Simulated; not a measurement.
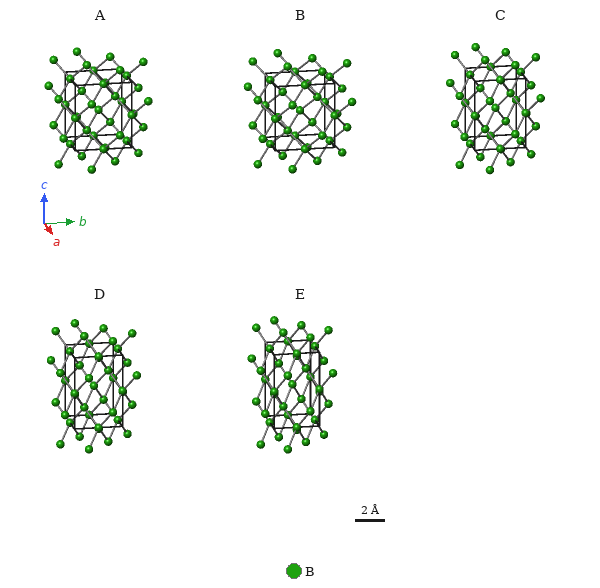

5 geometries from one relaxation of crystalline B (a generated structure, set up in Fddd) (coarse preliminary run), in shuffled order. Style: ball-and-stick. Shown: the conventional cell (4 times the calculation's cell), slightly off an axis. Lengths and directions refer to the drawn axes.

Theory: DFT PBE, scalar-relativistic, plane waves, PAW. Settings: plane-wave cutoff 420 eV; k-point mesh 8 × 8 × 8; occupations gaussian; smearing width 0.1 eV; no spin polarisation; cell and atoms relaxed; force threshold 0.04 eV/Å; at most 70 steps.

Q: Order the frames from highest to lowest energy.

A: B, A, C, D, E. They are steps 0, 1, 3, 4, 11, at +1.085 eV per cell of the calculation, +0.931 eV per cell of the calculation, +0.365 eV per cell of the calculation, +0.115 eV per cell of the calculation relative to the last. The atoms keep their places relative to the cell (all moves are under 0.005 Å). The volume changes by −20.2 %, with a 3.466 → 3.160 Å (−8.8 %), b 4.225 → 3.207 Å (−24.1 %), c 4.630 → 5.340 Å (+15.3 %). Near-neighbour distances that change, for instance: B–B 2.732 → 2.251 Å, B–B 1.791 → 1.746 Å. Bond angles that change, for instance: B–B–B 99.4° → 80.3°, B–B–B 107.7° → 125.3°, B–B–B 122.1° → 126.2°. The space group, which depends on the tolerance, stays Fddd (No. 70). After 9 accepted moves (11 points after the start) the energy has fallen by 1.085 eV per cell of the calculation. All forces vanish by symmetry, so only the cell relaxes. Pressure: −9.85 GPa at the start and 0.00 GPa at the end. At 2 points the geometry stayed and the basis and grid were re-selected for the new cell (energy shift of 5.2 meV per cell of the calculation at most each time). Cost: 12 s on 1 thread of Arm Neoverse V1, on a shared host, peak memory 0.27 GiB.
